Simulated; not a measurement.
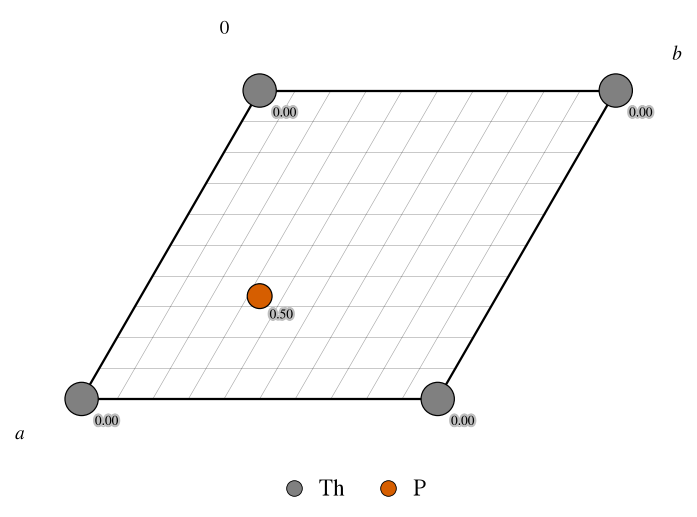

Plan of a unit cell projected along c (a down the page, b across); the numbers are heights as fractions of c, and atoms on the cell's edges are repeated. The grid marks tenths of a and b. Source: the end point of a relaxation at fixed volume with DFT r2SCAN, scalar-relativistic, plane waves, PAW; the starting structure was generated, so it need not be a known form of this composition. Geometry calculated from the standardised cell; symmetry tolerance 0.002 Å.

a = 4.028 Å, b = 4.028 Å, c = 3.786 Å, α = 90.00°, β = 90.00°, γ = 120.00°.

What does the cell contain?

Answer. 1 Th, 1 P: ThP, Z = 1.

Which space group?

Answer. P-6m2, No. 187, primitive hexagonal.

Give the fractional coordinates of all atoms, to two places.

Answer.
```tsv
atom	x	y	z
Th	0.00	0.00	0.00
P	0.67	0.33	0.50
```

Timing: a run of the r2SCAN fixed-volume relaxation behind this (2 atoms in its input) needed 39 s on 2 threads of Arm Neoverse V1, with a peak memory of 0.54 GiB. The host was shared, and the program was a development build.
